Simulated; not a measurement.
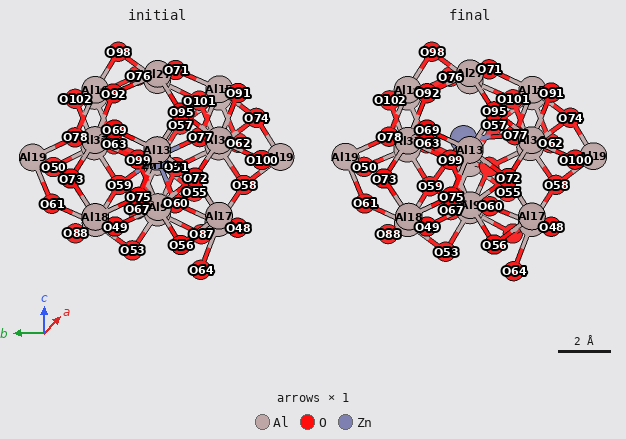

The structure of a defect cell of composition Al47O71Zn (cell charge −1) before (left) and after (right) a relaxation, at one scale. The blue arrows give the displacements, at their true length.

Style: ball-and-stick. Shown: the atoms within 5.0 Å of the atom that moves most (axes of the cell of the calculation (origin shifted)), from a free direction.

These are results of DFT, PBEsol, PAW, plane waves, not measurements. (plane-wave cutoff 420 eV; k-point mesh 1 × 1 × 1; mesh shifted by (0.25, 0.25, 0.25); no spin polarisation; atoms relaxed in a fixed cell; force threshold 0.03 eV/Å; at most 80 steps)

### What changed between the two?

The atom that moves furthest is the Zn atom (0.73 Å along [1 1 1]). By element the largest moves are Zn 0.73 Å, O 0.13 Å, Al 0.13 Å. The lattice vectors keep their values. Among the contacts that change: O–Zn 1.959 → 2.801 Å, O–Zn 1.949 → 2.352 Å, O–Zn 1.963 → 2.321 Å, O–Zn 1.874 → 2.057 Å. Near contacts open: O–Zn (1.96 → 2.80 Å). Bond angles that change, for instance: O–Zn–O 165.1° → 128.1°, O–Zn–O 166.1° → 131.3°, Al–O–Zn 132.3° → 112.4°. Over 9 geometry steps the energy falls by 3.871 eV per cell of the calculation. Largest force component: 3.1 eV/Å at the start, 0.017 eV/Å at the end. Cost: 16 s on 1 × NVIDIA GB300 Max-Q with 8 threads of Arm Neoverse-V2, peak memory 2.1 GiB.

Limits of the set-up: the cell is charged, on a uniform background, and energies carry no finite-size correction.
